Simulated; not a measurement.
# Calculations on HC$_{16}$

Part 1: Relaxation

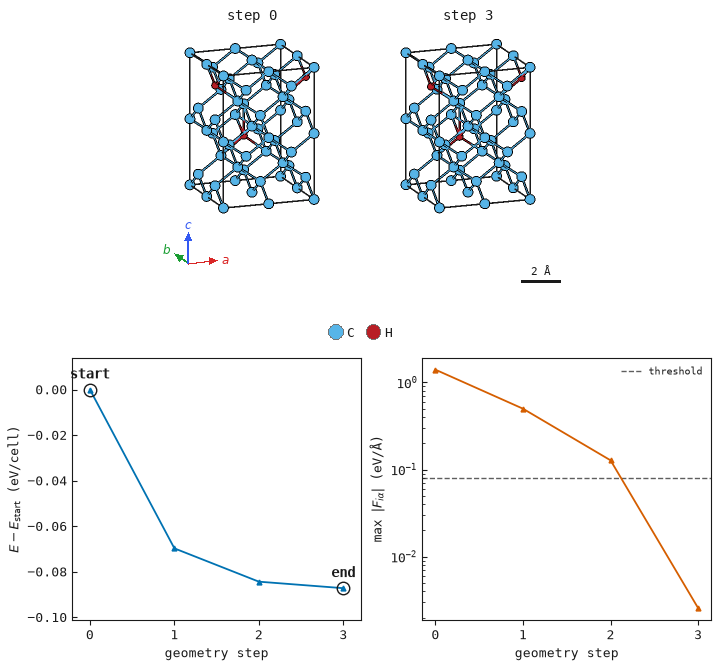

First and last geometry of a relaxation of a defect cell of composition HC$_{16}$, with the history of the run. A ball-and-stick model of the larger cell on standard axes (2 times the calculation's cell), seen slightly off an axis.

It is an interstitial H in diamond C. The run prepares the start of a later molecular dynamics calculation, from a guessed geometry.

The calculation used DFT PBE, scalar-relativistic, plane waves, PAW.

Input file:
```yaml
crystal:
  lattice:
    - [0.0, 3.57, 3.57]
    - [3.57, 0.0, 3.57]
    - [3.57, 3.57, 0.0]
  atoms:
    - { symbol: C, position: [0.0, 0.0, 0.0] }
    - { symbol: C, position: [0.125, 0.125, 0.125] }
    - { symbol: C, position: [0.0, 0.0, 0.5] }
    - { symbol: C, position: [0.125, 0.125, 0.625] }
    - { symbol: C, position: [0.0, 0.5, 0.0] }
    - { symbol: C, position: [0.125, 0.625, 0.125] }
    - { symbol: C, position: [0.0, 0.5, 0.5] }
    - { symbol: C, position: [0.125, 0.625, 0.625] }
    - { symbol: C, position: [0.5, 0.0, 0.0] }
    - { symbol: C, position: [0.625, 0.125, 0.125] }
    - { symbol: C, position: [0.5, 0.0, 0.5] }
    - { symbol: C, position: [0.625, 0.125, 0.625] }
    - { symbol: C, position: [0.5, 0.5, 0.0] }
    - { symbol: C, position: [0.625, 0.625, 0.125] }
    - { symbol: C, position: [0.5, 0.5, 0.5] }
    - { symbol: C, position: [0.625, 0.625, 0.625] }
    - { symbol: H, position: [0.8832451, 0.8666816, 0.8861287], spin: 1.0 }
magnetization:
  spin_polarized: true
basis:
  ecutwfc: 420.0
kpoints:
  mp_grid: { grid: [3, 3, 3] }
hamiltonian:
  xc: pbe
scf:
  occupations: { method: fermi_dirac, width: 0.05 }
  lower_state_search: "off"
relax:
  f_tol: 0.08
  max_steps: 25
  adjacent_minimum: "off"
```

Run as
```bash
dft run input.yaml --threads 1 --pin off --max-ram 3072MiB --backend cpu --events-out ev --progress --plain --runs-dir out
```

> What do the curves and the structures tell?

It converged. The atom that moves furthest is H17 (0.065 Å roughly along −c). By element the largest moves are H 0.065 Å, C 0.026 Å. The cell stays as it was. Some distances before and after: C6–H17 1.716 → 1.806 Å, C3–H17 1.593 → 1.546 Å, C1–H17 1.501 → 1.544 Å, C9–H17 1.581 → 1.546 Å. After 3 geometry steps the energy has fallen by 87.2 meV per cell of the calculation. Largest force component: 1.4 eV/Å at the start, 0.0026 eV/Å at the end. The program noted that the starting moments weren't kept. Cost: 92 s on 1 thread of AMD EPYC 7R13 Processor (Zen 3), with other jobs on the host, peak memory 0.44 GiB.

| step | E − E(0), meV/atom | largest force component, eV/Å |
| --- | --- | --- |
| 0 | 0.00 | 1.4019 |
| 1 | -4.10 | 0.4996 |
| 2 | -4.96 | 0.1276 |
| 3 | -5.13 | 0.0026 |

Limits of the set-up: the k-point mesh may be coarse for a cell with partly filled bands; the periodic images lie only 5.0 Å apart, so the values are limited by the cell's size.

Part 2: Dynamics

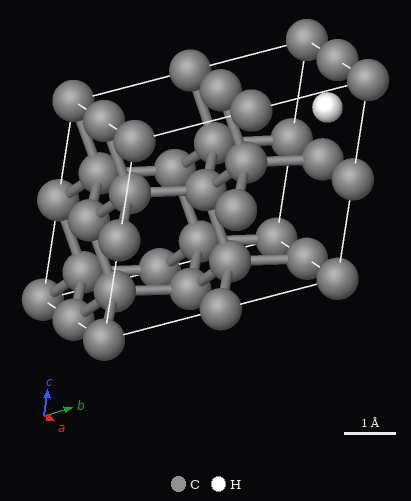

Starting frame of a dynamics run of C with an interstitial H (17 atoms in the cell). The picture is a ball-and-stick view of the reduced simulation cell, seen slightly off an axis. Bonds to atoms that aren't drawn are left out. Lengths and directions refer to the drawn axes.

These are results of DFT PBE, scalar-relativistic, plane waves, PAW, not measurements.

Input
```yaml
crystal:
  lattice:
    - [0.0, 3.57, 3.57]
    - [3.57, 0.0, 3.57]
    - [3.57, 3.57, 0.0]
  atoms:
    - { symbol: C, position: [0.00040896, -0.00055292, 0.00058192] }
    - { symbol: C, position: [0.12547911, 0.12451292, 0.12565118] }
    - { symbol: C, position: [0.0004272, -0.00053663, 0.50079861] }
    - { symbol: C, position: [0.12850375, 0.12753396, 0.62262277] }
    - { symbol: C, position: [0.00041663, 0.49969124, 0.00058964] }
    - { symbol: C, position: [0.12850854, 0.62148112, 0.12867917] }
    - { symbol: C, position: [0.00170525, 0.49910596, 0.50024189] }
    - { symbol: C, position: [0.12849845, 0.62149847, 0.62263199] }
    - { symbol: C, position: [0.50062018, -0.00053482, 0.00060193] }
    - { symbol: C, position: [0.62245255, 0.12753216, 0.1286727] }
    - { symbol: C, position: [0.50007309, 0.00073819, 0.5002417] }
    - { symbol: C, position: [0.62246984, 0.1275222, 0.62264329] }
    - { symbol: C, position: [0.50007327, 0.49910578, 0.00187427] }
    - { symbol: C, position: [0.62246175, 0.62150156, 0.12866742] }
    - { symbol: C, position: [0.50007295, 0.49910577, 0.50024158] }
    - { symbol: C, position: [0.62547745, 0.62451555, 0.62564705] }
    - { symbol: H, position: [0.87559613, 0.87446108, 0.87574159] }
magnetization:
  spin_polarized: true
basis:
  ecutwfc: 420.0
kpoints:
  mp_grid: { grid: [3, 3, 3] }
hamiltonian:
  xc: pbe
scf:
  occupations: { method: fermi_dirac, width: 0.05 }
  lower_state_search: "off"
md:
  timestep: 0.5
  n_steps: 160
  ensemble: nvt_langevin
  temperature: 1200.0
  initial_velocities: maxwell_boltzmann
  seed: 633758
  friction: 0.05
```

Run as
```bash
dft run input.yaml --threads 1 --pin off --max-ram 3072MiB --backend cpu --events-out ev --progress --plain --runs-dir out
```

**Predict how the run goes.**

Over the second half the temperature averages 1127 K (spread ±140 K). The potential energy in the second half lies on average 154 meV per atom above the first frame. In the second half of the run the atoms are, in the root-mean-square, this far from where they began (common drift taken out): H 0.35 Å, C 0.11 Å. The run lasts only 80 fs, too short to tell vibration from diffusion. Bond changes: 3 C–H bonds form between 52 fs and 66 fs; 2 C–H bonds break between 60 fs and 60 fs.

Along the run (each row but the first and the last is the mean over the interval that it begins):

| time (fs) | potential energy (meV/atom) | T (K) |
| --- | --- | --- |
| 0.0 | 0.0 | 1129 |
| 13.0 | 161.4 | 1041 |
| 26.0 | 159.4 | 1199 |
| 39.0 | 153.1 | 1212 |
| 52.0 | 151.5 | 1115 |
| 65.0 | 160.8 | 1076 |
| 78.0 | 129.4 | 1078 |

The paths of the atoms, magnified 2 times:

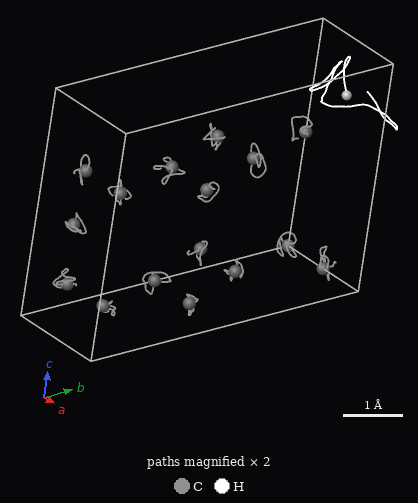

Limits of the set-up: the k-point mesh may be coarse for a cell with partly filled bands; the periodic images lie only 5.0 Å apart, so the values are limited by the cell's size.

Cost: 15 min on 1 thread of AMD EPYC 7R13 Processor (Zen 3) (shared host), peak memory 0.45 GiB.

Part 3: Dynamics

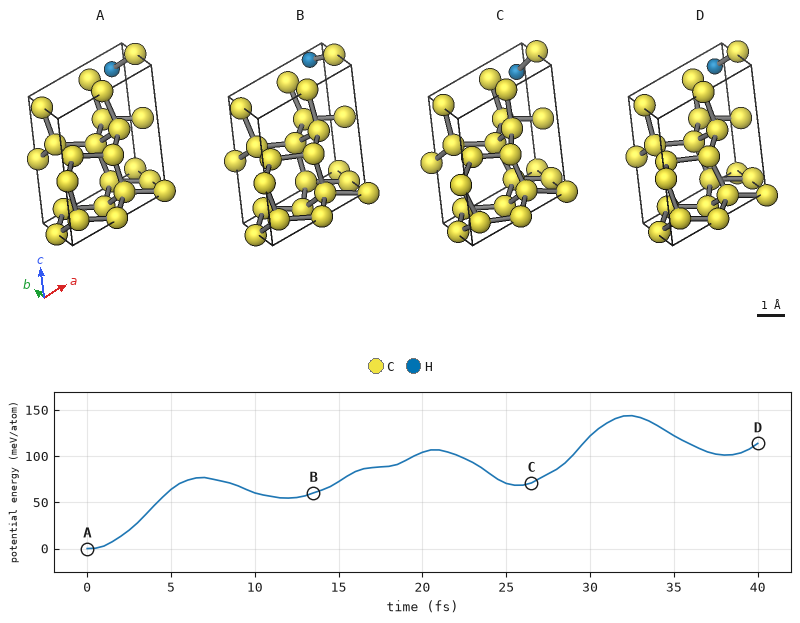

A Born-Oppenheimer molecular dynamics run of C with an interstitial H (17 atoms in the cell), 40 fs long. It starts from the last geometry of an earlier run, with fresh velocities. Frames (A at 0 fs, B at 13.5 fs, C at 26 fs, D at 40 fs) and the history of the run. The picture is a ball-and-stick view of the reduced simulation cell, seen slightly off an axis. Bonds to atoms that aren't drawn are left out. Lengths and directions refer to the drawn axes.

Method: DFT PBE, scalar-relativistic, plane waves, PAW. Settings: plane-wave cutoff 420 eV; k-point mesh 3 × 3 × 3; Fermi-Dirac smearing 0.05 eV; spin collinear; Langevin thermostat (NVT); set temperature 1680 K; time step 0.5 fs; friction 0.05 per fs.

**Describe the run.**

In the second half of the run the atoms are, in the root-mean-square, this far from where they began (common drift taken out): H 0.28 Å, C 0.18 Å. The run lasts only 40 fs, too short to tell vibration from diffusion. Bond changes: 2 C–H bonds break between 24 fs and 29 fs; one C–H bond forms at about 28 fs. Over the second half the temperature averages 1684 K (spread ±191 K). The potential energy still changes at the end, so equilibrium isn't shown. The potential energy in the second half lies on average 106 meV per atom above the first frame.

Limits of the set-up: the k-point mesh may be coarse for a cell with partly filled bands; the periodic images lie only 5.0 Å apart, so the values are limited by the cell's size.

The run took 25 min on 1 thread of AMD EPYC 7R13 Processor (Zen 3) (shared host), peak memory 0.46 GiB.
